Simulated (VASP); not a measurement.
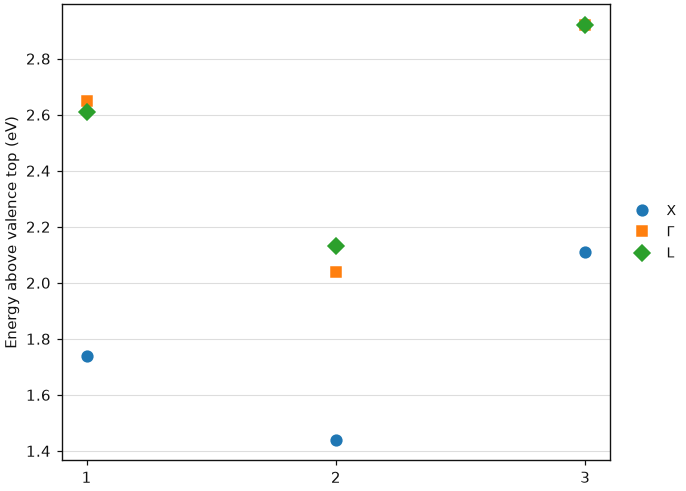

Lowest conduction level at each named k point, counted from the valence-band top at Γ, by several methods on one cell of zincblende AlAs, space group F-43m (No. 216), 2 atoms in the primitive cell; cubic a = 5.666 Å. All runs are without spin-orbit coupling and carry no moments.

**Which column is which method? They are r2SCAN+rVV10, PBE and HSE06.**

1 is r2SCAN+rVV10; 2 is PBE; 3 is HSE06.

```csv
method,program,X (eV),Γ (eV),L (eV)
PBE,VASP,1.44,2.04,2.13
r2SCAN+rVV10,VASP,1.74,2.65,2.61
HSE06,VASP,2.11,2.92,2.92
```

**Does HSE06 shift these levels rigidly from PBE?**

The shifts are +0.67 eV at X, +0.88 eV at Γ and +0.79 eV at L: a spread of 0.21 eV on a mean of 0.78 eV, so one shift describes them only roughly.

Settings. PBE: VASP PAW PBE potentials, release 64 (Al, As), 10×10×10 k mesh, 520 eV cutoff, Gaussian smearing of 0.02 eV (VASP 6.6.1). r2SCAN+rVV10: VASP PAW PBE potentials, release 64 (Al, As), 10×10×10 k mesh, 600 eV cutoff, Gaussian smearing of 0.02 eV (VASP 6.6.1). HSE06: VASP PAW PBE potentials, release 64 (Al, As), 6×6×6 k mesh, 520 eV cutoff, Gaussian smearing of 0.02 eV (VASP 6.6.1).

Spin-orbit coupling is left out, which matters for As. LDA, GGA and most meta-GGA functionals understate gaps. r2SCAN+rVV10 and HSE06: the PAW data sets were made with another functional. HSE06: the k mesh is thin for exact exchange.

Timing: 3 timed runs behind this (inputs of 2 atoms) took 22 s to 10 min of wall time each, on one MPI rank of AMD EPYC 7R43 (Zen 3). Launch command: `mpirun -np 1 vasp_std > vasp.out`. The hosts were shared with other jobs.
